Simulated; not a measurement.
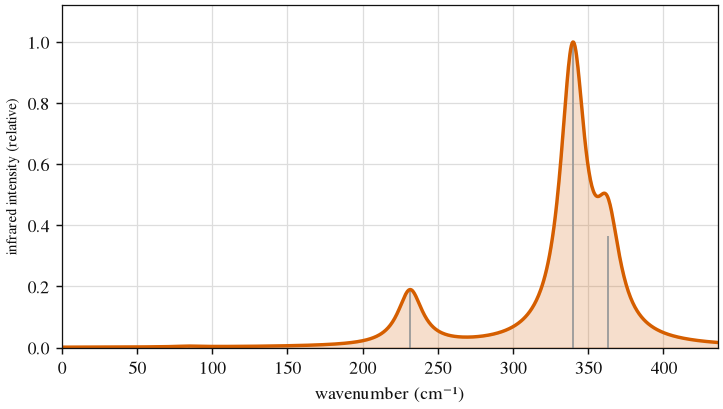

The figure shows the infrared spectrum of the zone-centre phonons. Lines are broadened by Lorentzians of 20 cm⁻¹ full width; the spectrum is scaled to its strongest line. These are zero-field (TO) frequencies; inactive modes don't show.

Method: infrared-active and silent optical phonons at the zone centre of an insulator with atoms at rest in the given cell, intensity summed over the level, zero macroscopic field, imaginary frequencies are negative; PAW. Level: PBE, no spin polarisation.

### For which of these solids was it computed?
A. Al₃GaAs₄, P-43m (No. 215), 23.6 Å³/atom
B. NaH, P-6m2 (No. 187), 14.4 Å³/atom
C. BeH₂, P1 (No. 1), 9.4 Å³/atom

A, Al₃GaAs₄: strongest line at 339.7, highest clear line at 362.8 cm⁻¹. The others give: NaH, strongest line at 453.2, highest clear line at 481.5 cm⁻¹; BeH₂, strongest line at 1604.2, highest clear line at 1926.3 cm⁻¹.

For Al₃GaAs₄, limits of the calculation: response not fully shown to be converged on the k mesh.

Cost: 3 timed runs behind this (PBE phonon) needed 69 s to 7.8 min of wall time each, on 1 to 4 threads of various Arm Neoverse and Intel Xeon processors. The hosts were shared, so the times are rough. The program was a development build.
